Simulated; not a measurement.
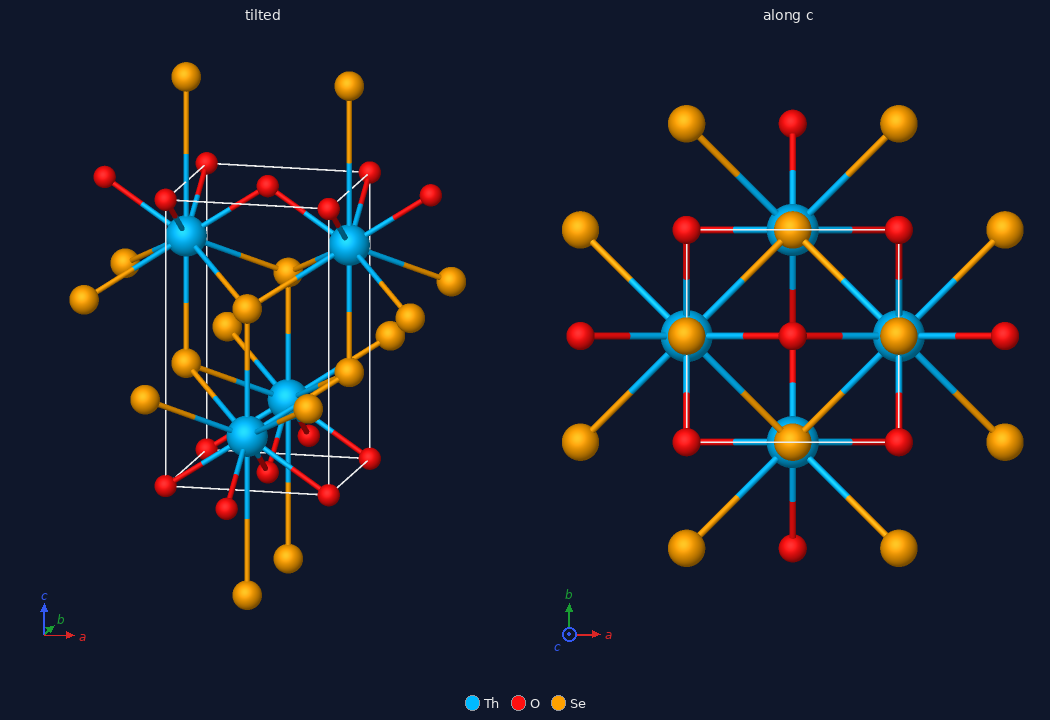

The structure above is drawn in ball-and-stick style and viewed slightly off an axis and along the c axis. Atoms at the boundary of the conventional unit cell (the box) are drawn once for each face, edge or corner they touch. A few atoms beyond the faces are included.

ThSeO, space group P4/nmm (No. 129), a = 3.99 Å, b = 3.99 Å, c = 6.97 Å, α = 90.00°, β = 90.00°, γ = 90.00°.

Computational set-up: DFT PBE, spin-orbit coupling, plane waves, PAW, a cutoff energy of 420 eV, Brillouin-zone sampling on an 8×8×4 mesh, Gaussian smearing of 0.05 eV, no moments seeded, so the run stays non-magnetic, spinor wavefunctions.

What is the electronic character?

Answer. A semiconductor at this level, with a gap of 0.42 eV on the k-mesh (the true edges may lie between mesh points, so the gap can be somewhat smaller).

It goes back to a structure type known for this compound. It was relaxed at fixed volume with DFT PBE, spin-orbit coupling, plane waves, PAW.

At this level of theory the cell isn't at rest (compressed, at 5 GPa), so its distances can differ from those at equilibrium, the more so the softer the solid.

Cost: the PBE fixed-volume relaxation with spin-orbit coupling behind this (6 atoms in its input) took 99 s of wall time on 8 threads (processor not recorded). The program was a development build.
